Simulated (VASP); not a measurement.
Consider InGaP₂.

The calculation's input:

```
ALGO = Normal
EDIFF = 1E-6
ENCUT = 520
GGA = PE
HFSCREEN = 0.2079
ISIF = 2
ISMEAR = 0
ISTART = 1
LASPH = T
LCHARG = T
LELF = T
LHFCALC = T
LREAL = F
LVHAR = T
LWAVE = F
NBANDS = 26
NELM = 100
PREC = Accurate
PRECFOCK = Normal
SIGMA = 0.01
```

Launched as:

```sh
cat potpaw_PBE.64/Ga_d/POTCAR potpaw_PBE.64/P/POTCAR potpaw_PBE.64/In_d/POTCAR > POTCAR
cp INCAR.step1 INCAR
mpirun -np 1 vasp_std > vasp.out
cp INCAR.step2 INCAR
mpirun -np 1 vasp_std > vasp.out
```

Below, planes, directions and counts refer to the conventional cell (a = 4.00 Å, b = 4.00 Å, c = 5.71 Å, α = 90.00°, β = 90.00°, γ = 90.00°).

Space group P-4m2; a generated structure, not necessarily the stable one.

Theory: VASP 6.6.1, Kohn-Sham DFT of a periodic cell, HSE06, VASP PAW PBE potentials, recommended.

Question: What can the converged valence pseudo-density and electron localisation function tell about the bonding?

Answer: Ga–P (2.39 Å): the density is about 0.53 e/Å³ at the midpoint; the ELF peaks at about 0.90 in the valence shell of P, 0.9 Å from its nucleus, and is about 0.80 at the midpoint.

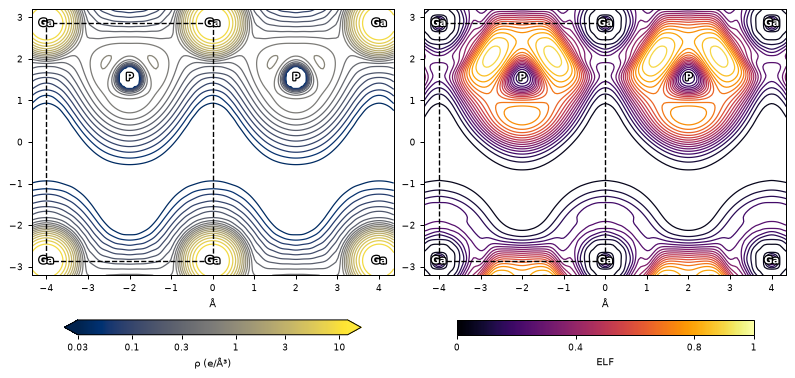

Computed valence pseudo-density and electron localisation function on the (010) plane of the conventional cell, in this order. 

Core electrons are frozen (PAW), and the valence fields are smoothed inside the atomic spheres.

Run time: the HSE06 single point behind this (4 atoms in its input) needed 22 min of wall time on one MPI rank of Intel Xeon Platinum 8559C (Emerald Rapids). The host was shared with other jobs, which can slow a run.
